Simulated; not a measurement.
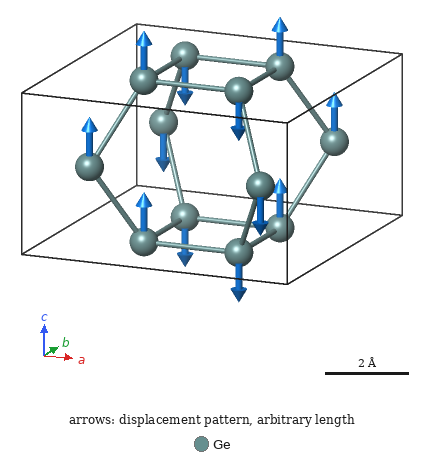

Lattice vibrations of a crystal of Ge (a generated structure), space group I4/mmm (No. 139), at the zone centre. The optical levels lie at 73, 93, 212 (×2), 220, 222, 260 (×2), 283 cm⁻¹. One mode is drawn. The blue arrows are the displacements of the atoms (eigenvector over the root of the mass), of arbitrary overall length and sign. A ball-and-stick model of the conventional cell (2 times the calculation's cell), seen slightly off an axis. Lengths and directions refer to the drawn axes.

Level of theory: DFT PBE, scalar-relativistic, plane waves, PAW. (plane-wave cutoff 420 eV; k-point mesh 14 × 14 × 14; occupations fermi dirac; smearing width 0.15 eV; no spin polarisation)

The frequencies depend somewhat on the k-mesh and the smearing.

> Which of these frequencies is the drawn mode's?

The level at 73 cm⁻¹. This is the B₁u mode, the lowest optical level, silent by symmetry (neither infrared- nor Raman-active). All motion is along c; atoms of one kind move against one another, with no net shift of their sublattice.

The PBE phonon run behind this took 20 min of wall time on one thread of Intel Xeon Platinum 8259CL (Skylake/Cascade Lake), with a peak memory of 2.8 GiB. The host was shared, so the time is rough. The program was a development build.
